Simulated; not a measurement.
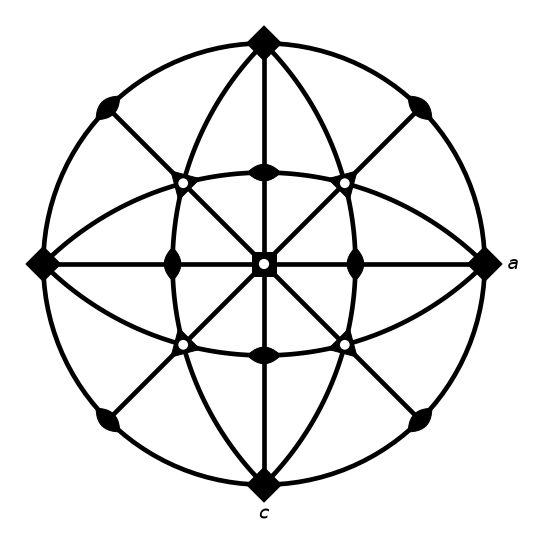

Stereographic projection: heavy lines are mirror planes (a heavy rim: a mirror in the plane of the page); lens, triangle, square and hexagon are 2-, 3-, 4- and 6-fold axes, a lens in an open square is −4, a triangle in an open hexagon −6; thin dashed diameters join the ends of axes that lie in the page; a small open circle marks inversion. The b axis points at the viewer. Computed from the symmetry operations of a computed or model structure of composition MgH2, which need not be its known form.

Which point group is this?

m-3m (Oh), order 48, cubic system: three fourfold axes, four threefold axes, six twofold axes, nine mirror planes, an inversion centre.

Which physical properties does it allow?

It is centrosymmetric, so neither piezoelectric nor pyroelectric; it is not chiral.

The HSE06 single point behind this (3 atoms in its input) took 1.4 s (wall time) on 4 threads (processor not recorded). The program was a development build.
